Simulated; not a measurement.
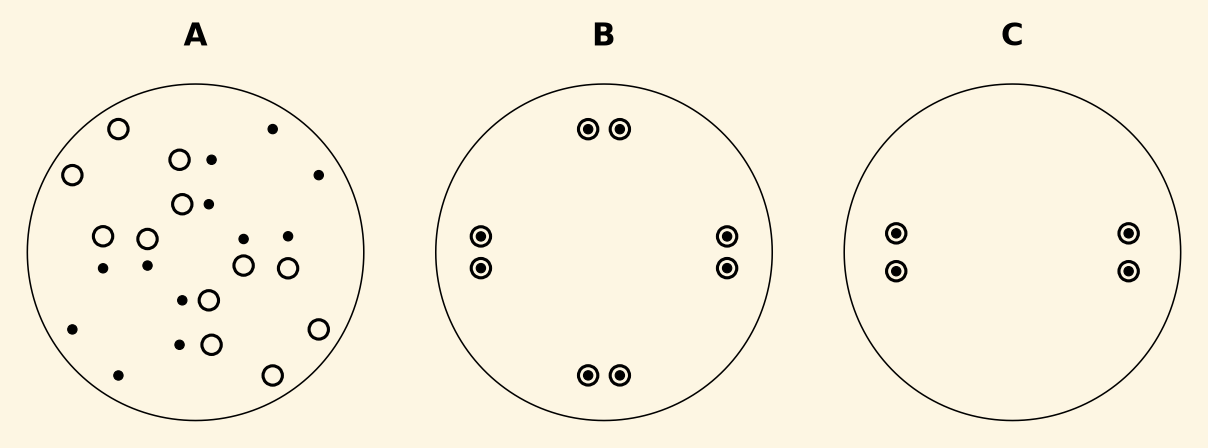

Stereographic projection: filled dots lie in the upper hemisphere, open rings in the lower. Each shows the poles of one general form. The c axis points at the viewer. Computed from the symmetry of the structures below (computed or model cells, partly hypothetical).

Match each stereogram to its crystal.
1. Si2Ge3, No. 123, P4/mmm
2. W3N4, P-43m (No. 215)
3. Ge, No. 65, Cmmm

Answer. A is 2 (point group -43m); B is 1 (point group 4/mmm); C is 3 (point group mmm).

Cost: 3 timed runs behind this (inputs of 3 to 7 atoms) took 56 to 94 s of wall time each, on one thread of Arm Neoverse V2. The hosts were shared, so the times are rough. The program was a development build.
